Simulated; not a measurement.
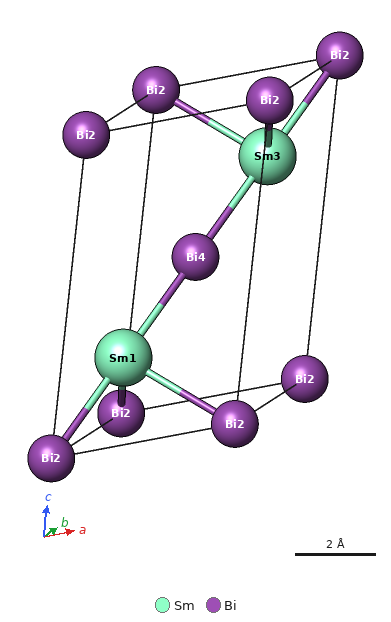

The structure as given in the input (ball-and-stick view of the reduced cell, seen slightly off an axis; atoms are numbered from 1 in the order of the input). An atom can appear more than once, as a periodic image. Near neighbours in the periodic cell (some may lie outside the picture): Sm has 6 Bi at 3.36 Å; Bi has 6 Sm at 3.36 Å.

SmBi: single-point calculation (part 1 of 3)

- system: SmBi (Fm-3m, 4 atoms in the cell)
- method: DFT PBE+U, spin-orbit coupling, plane waves, PAW, Ueff = 6 eV on Sm f

The run did not end well. It belongs to a series of runs on one base structure; here: coarse mesh, to find the state of the open shells. Figures and captions count atoms from 1; the log counts them from 0 in places.

## The input
```yaml
crystal:
  lattice:
    - [0.0, 3.3619125221, 3.3619125221]
    - [3.3619125221, 0.0, 3.3619125221]
    - [6.7238250442, 6.7238250442, 0.0]
  atoms:
    - { symbol: Sm, position: [0.5, 0.5, 0.25], spin: 5.0, spin_axis: [0.0, 0.0, 1.0] }
    - { symbol: Bi, position: [0.0, 0.0, 0.0] }
    - { symbol: Sm, position: [0.5, 0.5, 0.75], spin: 5.0, spin_axis: [0.0, 0.0, -1.0] }
    - { symbol: Bi, position: [0.0, 0.0, 0.5] }
basis:
  ecutwfc: 420
  ecutrho_ratio: 4
kpoints:
  mp_grid: { grid: [4, 4, 4] }
hamiltonian:
  xc: pbe
  hubbard: { sites: [{ species: Sm, l: f, u_eff: 6.0 }] }
scf:
  occupations: { method: gaussian, width: 0.05 }
output:
  forces: true
  stress: true
  eigenvalues: true
  populations: true
  hubbard: { sites: [{ species: Sm, l: f }] }
  write_density: true
  write_potential: true
  elf: true
  volumetric_format: npy
magnetization:
  noncollinear: true
  spin_orbit: true
```

Run as:
```bash
dft run input.yaml --threads 4 --pin off --max-ram 7168MiB --backend cpu --events-out ev --progress --plain --runs-dir out
```

## What the program printed
```
Warning: output.stress: scf.convergence.dr2_threshold = 1e-7 eV (the SCF's general default) is looser than the 4e-10 eV advised for a printed stress (1e-10 eV for each atom of the cell: 4). What an SCF threshold leaves in a stress goes as its square root, and in the free energy as the threshold itself, and one threshold admits the most on a small cell: of the crystals measured, under no hybrid functional and no lock of the moments, on runs that ended without the residual-converged pass, on stresses that held no estimate of that error, the worst erred by over 100 MPa in a component at 1e-7 eV an atom and by under 5 at 1e-10. Set scf.convergence.dr2_threshold to 4e-10 eV or tighter. The threshold is an SCF's pass mark: one that does not reach it within its budget of iterations ends unconverged, or closes short of it on a stop that the run arms, and scf.convergence.dr2_threshold's page says what that costs each kind of run
Sm: projections on atomic orbitals take those of the free atom [Kr 4d10] 4f6 5s2 5p6 5d0 6s2, of charge +0.00 (hamiltonian.pseudopotentials.projection_atoms); the dataset's partial waves leave at most 1.0e-3 of an orbital's norm unspanned inside its sphere
Bi: projections on atomic orbitals take those of the free atom [Xe 4f14] 5d10 6s2 6p3, of charge +0.00 (hamiltonian.pseudopotentials.projection_atoms); the dataset's partial waves leave at most 2.9e-6 of an orbital's norm unspanned inside its sphere
band count auto-derived: 90, from the close of a first SCF at 76 (N_el = 62.0; filled up to band 62; 76 by the electrons, moments and atoms)
Engine: dft, aarch64-unknown-linux-gnu
Pseudopotentials: kind: paw_fr
Pseudopotential: Sm, paw_fr, valence charge 16, recommended cutoff 420 eV (normal), Sm.paw#standard-fr
Pseudopotential: Bi, paw_fr, valence charge 15, recommended cutoff 420 eV (normal), Bi.paw#standard-fr
Functional definition: PBE
  parameter kappa = 0.804
  parameter beta = 0.06672455060314922
  exchange = pbe_x(kappa = kappa, mu = beta*pi^2/3)
  correlation = pbe_c(beta = beta)
Crystal: 4 atoms, lattice volume = 151.991 Å³
Basis set: ecut = 420 eV, 2935 PW (Γ), exchange–correlation on 64×64×128 points (8 copies of the dense FFT grid, shifted against one another)
Bands: 76, of which v1, the nominal top of the filled ones, is band 62 counted from 1 (61 counted from 0)
Symmetry: 4 space group operations + 4 with time reversal
Magnetic group: BNS 15.90 (UNI 97), of the structure as read, at distance tolerance 5.3e-5 Å
k-points: 24 of 64
Projection manifold: j_resolved (fully-relativistic pseudo-atomic orbitals)
Non-local potential: Sm, projectors of the file, l = 0: 3, l = 1: 4, l = 2: 4, l = 3: 6
Non-local potential: Bi, projectors of the file, l = 0: 2, l = 1: 4, l = 2: 4, l = 3: 4
PAW form: soft (Blöchl's): semilocal exchange-correlation on the pseudo side does not see the compensation charge
PAW one-centre angular grid: Sm, 590 points (default); XC on 64 Gauss nodes
PAW one-centre angular grid: Bi, 590 points (default); XC on 96 Gauss nodes
Initial density: superposition of atomic densities (chi_scale 0.1, normalization cell, long waves kept (reshape's long-wave potential 0.00 eV rms))
Starting moments: Σ|m| = 10 μB on 2 of 4 sites
Initial wavefunctions: pseudopotential atomic-orbital guess
Functional: x = pbe(κ = 0.804, μ = 0.2195149727645171), c = pbe(β = 0.06672455060314922)
```

Timing: the PBE+U single point with spin-orbit coupling behind this (4 atoms in its input) was stopped at its time limit after 6.7 min of wall time on 4 threads of Arm Neoverse V2, with a peak memory of 1.9 GiB. The host was shared with other jobs. The program was a development build.
